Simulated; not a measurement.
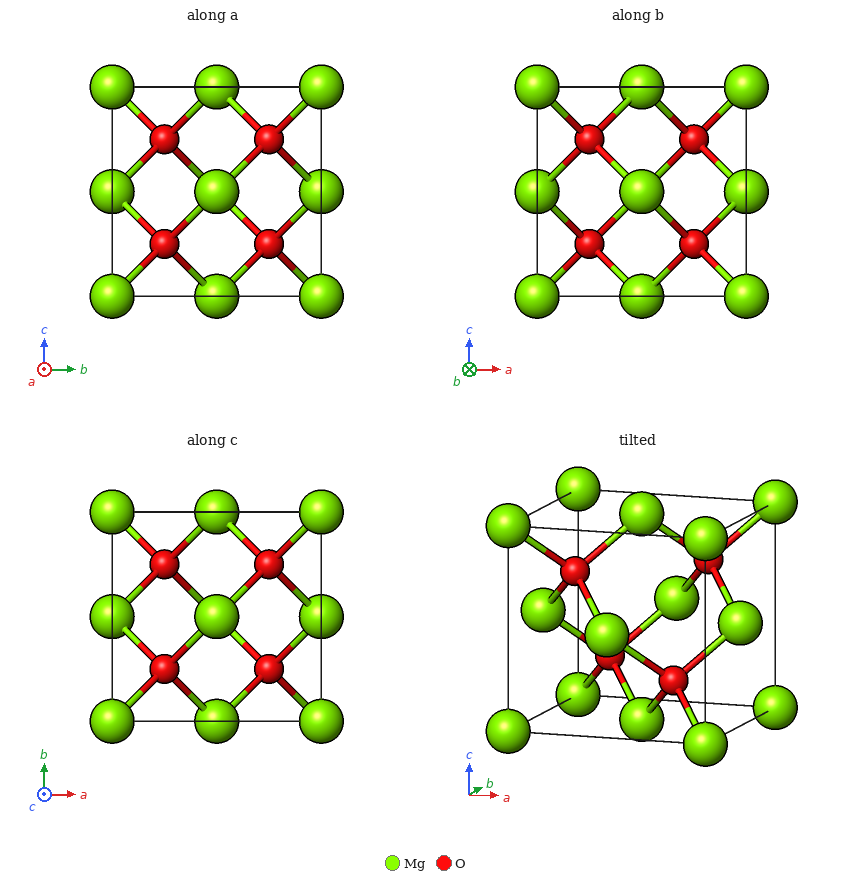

View along the a axis, along the b axis, along the c axis and slightly off an axis, drawn as a ball-and-stick model. Thin lines show the conventional unit cell, with boundary atoms drawn in all their periodic places.

Lattice parameters: a = 4.6125 Å, b = 4.6125 Å, c = 4.6125 Å, α = 90.000°, β = 90.000°, γ = 90.000°.

### Set out the cell and atoms as a CIF in P1 with every atom of the cell.

```cif
data_structure
_symmetry_space_group_name_H-M 'P 1'
_symmetry_Int_Tables_number 1
_cell_length_a 4.6125
_cell_length_b 4.6125
_cell_length_c 4.6125
_cell_angle_alpha 90.000
_cell_angle_beta 90.000
_cell_angle_gamma 90.000
_cell_volume 98.13
loop_
_atom_site_label
_atom_site_type_symbol
_atom_site_fract_x
_atom_site_fract_y
_atom_site_fract_z
_atom_site_occupancy
Mg1 Mg 0.0000 0.0000 0.0000 1
O1 O 0.2500 0.2500 0.7500 1
Mg2 Mg 0.0000 0.5000 0.5000 1
O2 O 0.2500 0.7500 0.2500 1
Mg3 Mg 0.5000 0.0000 0.5000 1
O3 O 0.7500 0.2500 0.2500 1
Mg4 Mg 0.5000 0.5000 0.0000 1
O4 O 0.7500 0.7500 0.7500 1
```

It goes back to a structure type filled with these elements by a generator (whether the compound takes this form wasn't checked). Earlier steps of the study may have refined or changed the cell and positions. An electronic-structure calculation with the program was run on it.

Time and hardware: the PBE phonon run behind this took 1.9 min of wall time on one thread of Arm Neoverse V2, with a peak memory of 0.64 GiB. Command: `dft run input.yaml --threads 1 --pin off --max-ram 2560MiB --backend cpu --events-out ev --progress --plain --runs-dir out`. The host was shared with other jobs. The program was a development build.
